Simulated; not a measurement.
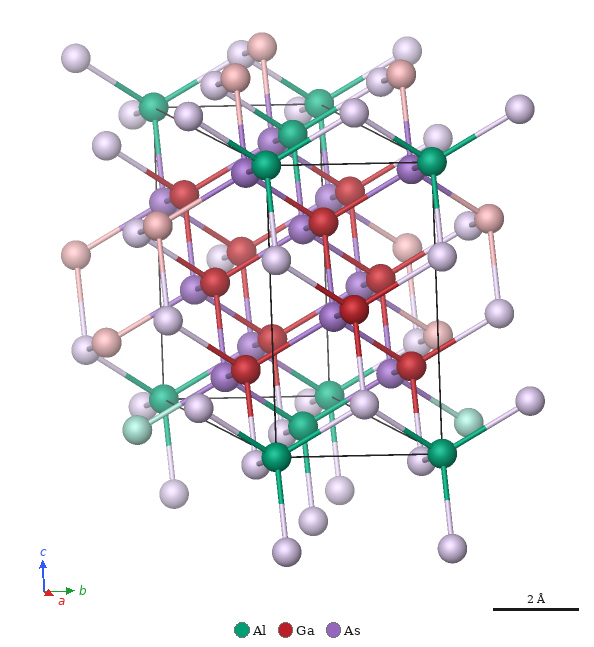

Structure drawing (ball-and-stick), viewed slightly off an axis. The edges of the conventional unit cell are marked. Bonds that leave the box are completed with the atoms at their other ends, in fainter colours.

AlGa3As4, space group Cm (No. 8), a = 13.297 Å, b = 4.013 Å, c = 6.941 Å, α = 90.00°, β = 100.07°, γ = 90.00°. The cell started as a structure type filled with these elements by a generator (whether the compound takes this form wasn't checked). Earlier steps of the study, as a rule a relaxation of our own, may have changed the cell and positions, so they can lie some per cent off the listed ones. The program was used for an electronic-structure calculation on it.

This one geometry was computed with an electronic-structure code (DFT, plane waves, PAW) at five levels of theory: r2SCAN, PBE with spin-orbit coupling, PBE, HSE06 and PBE0. It was relaxed beforehand with r2SCAN.

### Which level gives the highest pressure at this volume, and what does that say about its equilibrium volume?

Highest: PBE with spin-orbit coupling (2.5 GPa) and PBE (2.5 GPa), which points to the largest equilibrium volume. Lowest, with the smallest volume: r2SCAN (0.0 GPa), HSE06 (0.5 GPa) and PBE0 (0.3 GPa). Levels within 0.5 GPa of each other can't be told apart.

### How does the band gap change with the level of theory?

PBE with spin-orbit coupling: a gap of 0.63 eV, direct; PBE: a gap of 0.74 eV, direct; r2SCAN: a gap of 1.22 eV, direct; HSE06: a gap of 1.61 eV, direct; PBE0: a gap of 2.22 eV, direct.

### Collect the results in a table.

| level | cutoff (eV) | k-mesh of the run's cell | gap (eV) | pressure (GPa) |
| --- | --- | --- | --- | --- |
| r2SCAN | 500 | 6×6×4 | 1.22 | 0.0 |
| PBE with spin-orbit coupling | 420 | 6×6×4 | 0.63 | 2.5 |
| PBE | 420 | 6×6×4 | 0.74 | 2.5 |
| HSE06 | 420 | 4×4×2 | 1.61 | 0.5 |
| PBE0 | 420 | 4×4×2 | 2.22 | 0.3 |

Gaps are taken on the k-mesh, the band path or extra points of each run.

Cost: 5 timed runs behind this (inputs of 8 atoms) needed 26 s to 3.5 min of wall time each (median 2.2 min), on 4 threads of Arm Neoverse V1. For example: PBE band structure, 26 s; r2SCAN single point, 34 s; HSE06 single point, 3.5 min; PBE0 single point, 3.5 min. Launch command: `dft run input.yaml --threads 4 --pin off --max-ram 6451MiB --backend cpu --events-out ev --progress --plain --runs-dir out`. The times give a sense of scale, and aren't a controlled comparison. The hosts were shared with other jobs. The program was a development build.
